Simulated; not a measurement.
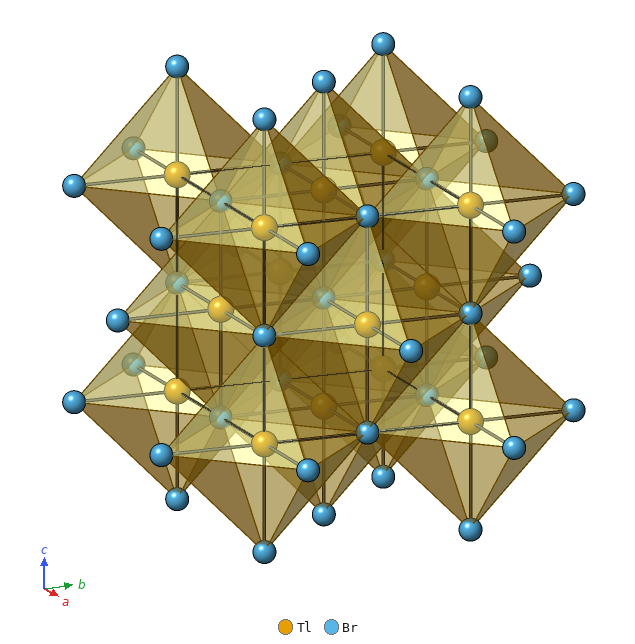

We look at a polyhedral model of the crystal slightly off an axis. The parallelepiped is the conventional unit cell. Some atoms of the next cells are drawn as well. Cell: a = 6.42 Å, b = 6.42 Å, c = 6.42 Å, α = 90.00°, β = 90.00°, γ = 90.00°.

The model is a generated cell, made by putting these elements into a known structure type (the compound may or may not exist in this form); its atoms and cell weren't optimised. It was the input of a calculation with the program.

> Describe the arrangement of the atoms.

Formula: TlBr. It is face-centred cubic, space group Fm-3m (No. 225). It belongs to the family called rock salt (NaCl type). Atoms per cell: 8 (4 Tl, 4 Br). The polyhedra are TlBr6 octahedra; they share corners and edges. The coordination shell of Tl holds six Br in an octahedral arrangement at about 3.2 Å. Each Br atom is coordinated by six Tl in an octahedral arrangement at about 3.2 Å.

Setup: DFT, PAW plane waves, HSE06, spin-orbit; plane-wave cutoff 420 eV, k-points about 0.56 Å⁻¹ apart, Fermi-Dirac smearing of 0.1 eV, no moments seeded, so the run stays non-magnetic, spinor wavefunctions.

> What does the calculation say: metal or gapped?

An insulator at this level, with a gap of 3.66 eV on the k-mesh.

> What charge does Bader's analysis assign to each element?

Tl +0.65 e; Br -0.65 e.

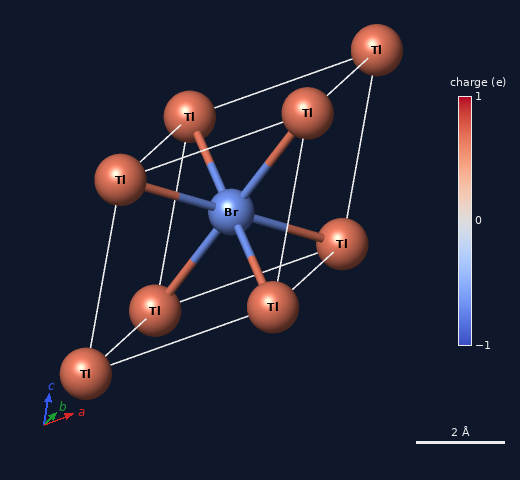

The atoms coloured by those charges. The run's cell of 2 atoms is drawn, so axes and origin can differ from the first picture.

> Is this the optimised geometry for these settings?

No. All forces vanish to within 0.01 eV/Å. The pressure is 2.8 GPa, so the cell would expand.

Timing: the run behind this (2 atoms in its input) took 31 s of wall time on 2 threads (processor not recorded). The program was a development build.
